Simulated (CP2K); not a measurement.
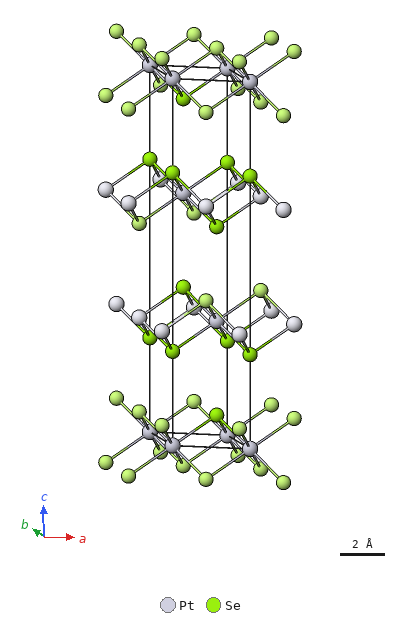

The structure (ball-and-stick view of the cell 3 times as large as that of the calculation, set on its symmetry axes, seen slightly off an axis; neighbours outside the cell are drawn fainter). An atom can appear more than once, as a periodic image. Near neighbours in the periodic cell (some may lie outside the picture): Pt has 6 Se at 2.51 Å; Se has 3 Pt at 2.51 Å.

**Run report: PtSe2, single-point calculation**

The run: single-point calculation of PtSe2 (3 atoms in the cell). Method and program: with the settings of its input (CP2K 2026.2).

The structure was built on a prototype by a generator. The geometry comes from this level: r2scan-rvv10. It belongs to a series of runs on one base structure; here: XC_FUNCTIONAL = BP.

## The program's output
```
weczqe

 CP2K| version string:                                       CP2K version 2026.2
 CP2K|            -lib tblite libvori libbqb
 CP2K| Input file name                                                   run.inp

 GLOBAL| Force Environment number                                              1
 GLOBAL| Cholesky decomposition library                                ScaLAPACK
 GLOBAL| Direct generalized diagonalization requested                          F
 GLOBAL| Matrix multiplication library                                 ScaLAPACK

 GENERATE|  Preliminary Number of Bonds generated:                             0
 GENERATE|  Achieved consistency in connectivity generation.

 *******************************************************************************
 *******************************************************************************
 **                                                                           **
 **     #####                         ##              ##                      **
 **    ##   ##            ##          ##              ##                      **
 **   ##     ##                       ##            ######                    **
 **   ##     ##  ##   ##  ##   #####  ##  ##   ####   ##    #####    #####    **
 **   ##     ##  ##   ##  ##  ##      ## ##   ##      ##   ##   ##  ##   ##   **
 **   ##  ## ##  ##   ##  ##  ##      ####     ###    ##   ######   ######    **
 **    ##  ###   ##   ##  ##  ##      ## ##      ##   ##   ##       ##        **
 **     #######   #####   ##   #####  ##  ##  ####    ##    #####   ##        **
 **           ##                                                    ##        **
 **                                                                           **
 **                                                ... make the atoms dance   **
 **                                                                           **
 **                      J. Chem. Phys. 152, 194103 (2020)                    **
 **                                                                           **
 *******************************************************************************

 *** available. The full set of unoccupied MOs will be used. Use           ***
 *** 'ADDED_MOS -1' to always use all available MOs and to get rid of this ***
 *** warning.                                                              ***

 TOTAL NUMBERS AND MAXIMUM NUMBERS

  Total number of            - Atomic kinds:                                   2
                             - Atoms:                                          3
                             - Shell sets:                                     3
                             - Shells:                                         8
                             - Primitive Cartesian functions:                 14
                             - Cartesian basis functions:                     19
                             - Spherical basis functions:                     18

  Maximum angular momentum of- Orbital basis functions:                        2
                             - Local part of the GTH pseudopotential:          2
                             - Non-local part of the GTH pseudopotential:      5

 SCF PARAMETERS         Density guess:                                    ATOMIC
                        --------------------------------------------------------
                        max_scf:                                              80
                        max_scf_history:                                       0
                        max_diis:                                              4
                        --------------------------------------------------------
                        eps_scf:                                        1.00E-06
                        eps_scf_history:                                0.00E+00
                        eps_diis:                                       1.00E-01
                        eps_eigval:                                     1.00E-05
                        --------------------------------------------------------
                        level_shift [a.u.]:                             0.000000
                        added MOs                                         3    0
                        --------------------------------------------------------
                        Mixing method:                            BROYDEN_MIXING
                                                charge density mixing in g-space
                        --------------------------------------------------------
                        Smear method:                                FERMI_DIRAC
                        Electronic temperature [K]:                        232.0
                        Electronic temperature [a.u.]:                  7.35E-04
                        Accuracy threshold:                             1.00E-10
                        --------------------------------------------------------
                        No outer SCF

 Extrapolation method: initial_guess

 Number of electrons:                                                         30
 Number of occupied orbitals:                                                 15
 Number of molecular orbitals:                                                18

 Number of orbital functions:                                                 18
 Number of independent orbital functions:                                     18

 SCF WAVEFUNCTION OPTIMIZATION

  ------------------------------------------------------------------------------
     1 NoMix/Diag. 0.30E+00    0.3     0.55122589      -139.4329819023 -1.39E+02
     2 Broy./Diag. 0.30E+00    0.4     0.22362541      -140.5001198099 -1.07E+00
     3 Broy./Diag. 0.30E+00    0.4     0.04512598      -139.2315735606  1.27E+00
     4 Broy./Diag. 0.30E+00    0.4     0.01944079      -139.0661328878  1.65E-01
     5 Broy./Diag. 0.30E+00    0.4     0.00225530      -139.0534766033  1.27E-02
     6 Broy./Diag. 0.30E+00    0.4     0.00210026      -139.0737882958 -2.03E-02
     7 Broy./Diag. 0.30E+00    0.4     0.00019752      -139.0675771318  6.21E-03
     8 Broy./Diag. 0.30E+00    0.4     0.00005167      -139.0646883440  2.89E-03
     9 Broy./Diag. 0.30E+00    0.4     0.00000481      -139.0644255687  2.63E-04
    10 Broy./Diag. 0.30E+00    0.4     0.00000518      -139.0643369131  8.87E-05
    11 Broy./Diag. 0.30E+00    0.4     0.00000051      -139.0643370202 -1.07E-07

  *** SCF run converged in    11 steps ***

  Electronic density on regular grids:        -29.9999999966        0.0000000034
  Core density on regular grids:               29.9999999967       -0.0000000033
  Total charge density on r-space grids:        0.0000000001
  Total charge density g-space grids:           0.0000000001

  Overlap energy of the core charge distribution:               0.00000000437213
  Self energy of the core charge distribution:               -222.62257214343231
  Core Hamiltonian energy:                                     50.78196438205590
  Hartree energy:                                              48.96212263284040
  Exchange-correlation energy:                                -16.18585189604106
  Electronic entropic energy:                                  -0.00000000000440
  Fermi energy:                                                 0.27315016452742

  Total energy:                                              -139.06433702020934
  Total energy (extrapolated to T->0):                       -139.06433702020715

 KPOINTS| Band Structure Calculation
 KPOINTS| Number of k-point sets                                              11
 KPOINTS| Number of added MOs/bands                                            6
 KPOINTS| Number of k-points in set    1                                       1
 KPOINTS| In units of b-vector [2pi/Bohr]
 KPOINTS| Special point     1 not specifi     0.000000     0.000000     0.000000
 KPOINTS| Time for k-point line                                            0.001
 KPOINTS| Number of k-points in set    2                                       1
 KPOINTS| In units of b-vector [2pi/Bohr]
 KPOINTS| Special point     1 not specifi     0.500000     0.500000     0.500000
 KPOINTS| Time for k-point line                                            0.001
 KPOINTS| Number of k-points in set    3                                       1
 KPOINTS| In units of b-vector [2pi/Bohr]
 KPOINTS| Special point     1 not specifi     0.810522     0.189478     0.500000
 KPOINTS| Time for k-point line                                            0.001
 KPOINTS| Number of k-points in set    4                                       1
 KPOINTS| In units of b-vector [2pi/Bohr]
 KPOINTS| Special point     1 not specifi     0.500000    -0.189478     0.189478
 KPOINTS| Time for k-point line                                            0.001
 KPOINTS| Number of k-points in set    5                                       1
 KPOINTS| In units of b-vector [2pi/Bohr]
 KPOINTS| Special point     1 not specifi     0.500000     0.000000     0.000000
 KPOINTS| Time for k-point line                                            0.001
 KPOINTS| Number of k-points in set    6                                       1
 KPOINTS| In units of b-vector [2pi/Bohr]
 KPOINTS| Special point     1 not specifi     0.344739    -0.344739     0.000000
 KPOINTS| Time for k-point line                                            0.001
 KPOINTS| Number of k-points in set    7                                       1
 KPOINTS| In units of b-vector [2pi/Bohr]
 KPOINTS| Special point     1 not specifi     0.655261     0.000000     0.344739
 KPOINTS| Time for k-point line                                            0.001
 KPOINTS| Number of k-points in set    8                                       1
 KPOINTS| In units of b-vector [2pi/Bohr]
 KPOINTS| Special point     1 not specifi     0.500000     0.000000     0.500000
 KPOINTS| Time for k-point line                                            0.001
 KPOINTS| Number of k-points in set    9                                       1
 KPOINTS| In units of b-vector [2pi/Bohr]
 KPOINTS| Special point     1 not specifi    -0.046875     0.005208     0.041667
 KPOINTS| Time for k-point line                                            0.001
 KPOINTS| Number of k-points in set   10                                       1
 KPOINTS| In units of b-vector [2pi/Bohr]
 KPOINTS| Special point     1 not specifi     0.229167     0.229167     0.486979
 KPOINTS| Time for k-point line                                            0.001
 KPOINTS| Number of k-points in set   11                                       1
 KPOINTS| In units of b-vector [2pi/Bohr]
 KPOINTS| Special point     1 not specifi     0.250000     0.250000    -0.500000
 KPOINTS| Time for k-point line                                            0.001

 ENERGY| Total FORCE_EVAL ( QS ) energy [hartree]           -139.064339085625278

 FORCES| Atomic forces [hartree/bohr]
 FORCES|   Atom     x               y               z               |f|
 FORCES|      1 -9.86630088E-08 -6.91270621E-08 -1.59652143E-07   2.00004367E-07
 FORCES|      2 -3.83131645E-02 -1.20704787E-02 -7.43039111E-03   4.08510188E-02
 FORCES|      3  3.83132632E-02  1.20705478E-02  7.43055077E-03   4.08511609E-02
 FORCES| Sum     2.08400658E-11  6.86503111E-12  8.50447230E-12
 FORCES| Total atomic force                                       2.35321704E-11

 STRESS| Analytical stress tensor [bar]
 STRESS|                        x                   y                   z
 STRESS|      x        1.55657811310E+05  -1.28327522387E+04  -7.89988068501E+03
 STRESS|      y       -1.28327522387E+04   1.92347101418E+05  -2.48815212256E+03
 STRESS|      z       -7.89988068501E+03  -2.48815212256E+03   1.94861419385E+05
 STRESS| 1/3 Trace                                             1.80955444038E+05
 STRESS| Determinant                                           5.78865311753E+15

 STRESS| Eigenvectors and eigenvalues of the analytical stress tensor [bar]
 STRESS|                        1                   2                   3
 STRESS| Eigenvalues   1.50082874604E+05   1.96389945400E+05   1.96393512109E+05
 STRESS|      x           0.937877062476     -0.261667893954     -0.227851989138
 STRESS|      y           0.295476558622      0.946577269749      0.129170723076
 STRESS|      z           0.181879682717     -0.188471179942      0.965089837966
```

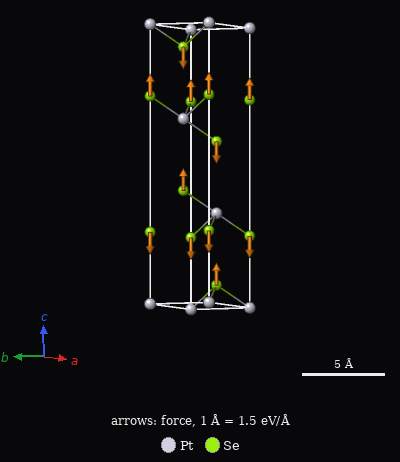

Forces on the atoms as orange arrows (ball-and-stick view of the cell 3 times as large as that of the calculation, set on its symmetry axes, seen at an oblique angle). The largest act on Se2, Se3 (2.10 eV/Å). Atoms are counted from 1 in the order of the input and aren't labelled in the picture. The geometry is not a stationary point of this energy.

This output came from the following input.

## Input file
```
&GLOBAL
 PROJECT run
 RUN_TYPE ENERGY_FORCE
 PRINT_LEVEL LOW
&END GLOBAL
&FORCE_EVAL
 METHOD QS
 STRESS_TENSOR ANALYTICAL
 &DFT
  BASIS_SET_FILE_NAME BASIS_MOLOPT
  POTENTIAL_FILE_NAME GTH_POTENTIALS
  &QS
   EXTRAPOLATION USE_GUESS
  &END QS
  &MGRID
   CUTOFF 350
   REL_CUTOFF 50
  &END MGRID
  &XC
   &XC_FUNCTIONAL BP
   &END XC_FUNCTIONAL
  &END XC
  &KPOINTS
   SCHEME MONKHORST-PACK 5 5 5
   SYMMETRY F
   FULL_GRID F
  &END KPOINTS
  &SCF
   ADDED_MOS 9
   EPS_SCF 1e-6
   MAX_SCF 80
   &DIAGONALIZATION
   &END DIAGONALIZATION
   &MIXING
    METHOD BROYDEN_MIXING
    ALPHA 0.3
   &END MIXING
   &SMEAR
    METHOD FERMI_DIRAC
    ELECTRONIC_TEMPERATURE [K] 232
   &END SMEAR
   &PRINT
    &ITERATION_INFO
    &END ITERATION_INFO
   &END PRINT
  &END SCF
  &PRINT
   &BAND_STRUCTURE
    FILE_NAME bands.bs
    ADDED_MOS 6
    &KPOINT_SET
     UNITS B_VECTOR
     SPECIAL_POINT 0.00000000 0.00000000 0.00000000
     NPOINTS 0
    &END KPOINT_SET
    &KPOINT_SET
     UNITS B_VECTOR
     SPECIAL_POINT 0.50000000 0.50000000 0.50000000
     NPOINTS 0
    &END KPOINT_SET
    &KPOINT_SET
     UNITS B_VECTOR
     SPECIAL_POINT 0.81052161 0.18947839 0.50000000
     NPOINTS 0
    &END KPOINT_SET
    &KPOINT_SET
     UNITS B_VECTOR
     SPECIAL_POINT 0.50000000 -0.18947839 0.18947839
     NPOINTS 0
    &END KPOINT_SET
    &KPOINT_SET
     UNITS B_VECTOR
     SPECIAL_POINT 0.50000000 0.00000000 0.00000000
     NPOINTS 0
    &END KPOINT_SET
    &KPOINT_SET
     UNITS B_VECTOR
     SPECIAL_POINT 0.34473920 -0.34473920 0.00000000
     NPOINTS 0
    &END KPOINT_SET
    &KPOINT_SET
     UNITS B_VECTOR
     SPECIAL_POINT 0.65526080 0.00000000 0.34473920
     NPOINTS 0
    &END KPOINT_SET
    &KPOINT_SET
     UNITS B_VECTOR
     SPECIAL_POINT 0.50000000 0.00000000 0.50000000
     NPOINTS 0
    &END KPOINT_SET
    &KPOINT_SET
     UNITS B_VECTOR
     SPECIAL_POINT -0.04687500 0.00520800 0.04166700
     NPOINTS 0
    &END KPOINT_SET
    &KPOINT_SET
     UNITS B_VECTOR
     SPECIAL_POINT 0.22916700 0.22916700 0.48697900
     NPOINTS 0
    &END KPOINT_SET
    &KPOINT_SET
     UNITS B_VECTOR
     SPECIAL_POINT 0.25000000 0.25000000 -0.50000000
     NPOINTS 0
    &END KPOINT_SET
   &END BAND_STRUCTURE
  &END PRINT
 &END DFT
 &SUBSYS
  &CELL
   A 6.14230897 0.00000000 0.00000000
   B 5.03307961 3.52080519 0.00000000
   C 5.03307961 1.58567129 3.14351964
  &END CELL
  &COORD
   SCALED
   Pt -0.00000000 -0.00000000 -0.00000000
   Se 0.25678122 0.25678122 0.25678122
   Se 0.74321878 0.74321878 0.74321878
  &END COORD
  &KIND Pt
   BASIS_SET SZV-MOLOPT-SR-GTH
   POTENTIAL GTH-PBE
  &END KIND
  &KIND Se
   BASIS_SET SZV-MOLOPT-SR-GTH
   POTENTIAL GTH-PBE
  &END KIND
 &END SUBSYS
 &PRINT
  &STRESS_TENSOR
  &END STRESS_TENSOR
  &FORCES
  &END FORCES
 &END PRINT
&END FORCE_EVAL
```

Command:
```bash
cp2k.psmp -i run.inp
```

## Key numbers

```csv
quantity,value
outcome,converged
space group (tolerance 0.01 Å),R-3m (166)
electrons treated,30
free energy,−3784.1334 eV
band gap,0.39 eV
pressure,18.10 GPa
largest force (length of the vector),2.101 eV/Å
hardware,"2 threads of Arm Neoverse V2, 24 GiB of memory available, shared host"
wall time,5.2 s (CPU time 9.4 s)
peak memory,0.35 GiB
```

Settings noted for this run: XC_FUNCTIONAL = BP. Spin–orbit coupling is left out, which matters for Pt. The cell is under a pressure of 18.1 GPa at this level, so it is not at its volume of zero pressure.
